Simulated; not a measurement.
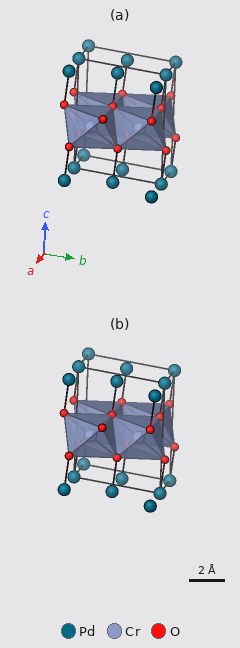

The structure of solid CrPdO$_{2}$ (built on the delafossite type) before (top) and after (bottom) a relaxation, at one scale.

The picture is a polyhedral view of the reduced cell, repeated 2 × 1 × 1 with one cell outlined, seen slightly off an axis. Lengths and directions refer to the drawn axes.

Theory: DFT PBE, scalar-relativistic, plane waves, PAW.

Input file:
```yaml
crystal:
  lattice:
    - [1.4851581364, 0.8574564498, 6.039393234]
    - [-1.4851581364, 0.8574564498, 6.039393234]
    - [0.0, -3.4298257993, 12.078786468]
  atoms:
    - { symbol: Pd, position: [0.0, 1.0, 0.0], spin: 0.05 }
    - { symbol: Cr, position: [0.5, 0.5, 0.25], spin: 2.48 }
    - { symbol: O, position: [0.1119026322, 0.1119026322, 0.0559513161] }
    - { symbol: O, position: [0.8880973678, 0.8880973678, 0.4440486839] }
    - { symbol: Pd, position: [0.0, 1.0, 0.5], spin: -0.05 }
    - { symbol: Cr, position: [0.5, 0.5, 0.75], spin: -2.48 }
    - { symbol: O, position: [0.1119026322, 0.1119026322, 0.5559513161] }
    - { symbol: O, position: [0.8880973678, 0.8880973678, 0.9440486839] }
basis:
  ecutwfc: 420
  ecutrho_ratio: 4
kpoints:
  mp_grid: { grid: [14, 14, 7] }
hamiltonian:
  xc: pbe
scf:
  occupations: { method: gaussian, width: 0.05 }
  lower_state_search: "off"
output:
  forces: true
  stress: true
  eigenvalues: true
  populations: true
magnetization:
  spin_polarized: true
relax:
  f_tol: 0.01
  max_steps: 40
  cell: { stress_tol: 0.1, fix: [volume] }
checkpoint:
  read: start.run
  write: ck
  compress: false
  write_wavefunctions: false
  write_every: 100000
```

Run as
```bash
dft run input.yaml --threads 2 --pin off --max-ram 2662MiB --backend cpu --events-out ev --progress --plain --runs-dir out
```

> Summarise the run.

The run was cut off at its time limit before it had confirmed the relaxation, so the last structure need not be the relaxed one. The energy falls by 3.4 meV per atom in 1 geometry step. The largest force component goes from 0.14 to 0.053 eV/Å. The pressure goes from −0.92 to −1.86 GPa. The largest moves relative to the cell, 0.012 Å, are those of O3, O4, O7 and O8. O4 goes along [−1 2 −3]. Pd and Cr stay in place. The drawn cell changes at constant volume: a 2.970 → 2.986 Å (+0.5 %), b 5.145 → 5.080 Å (−1.3 %), c 6.278 → 6.330 Å (+0.8 %), α 97.8° → 98.2°. Among the contacts that change: O4–Pd5 2.027 → 2.033 Å. The space group (tolerance 0.01 Å) goes from R-3m (No. 166) to C2/m (No. 12). The run took 5.7 min on 2 threads of Arm Neoverse V2, on a shared host, peak memory 2.5 GiB.
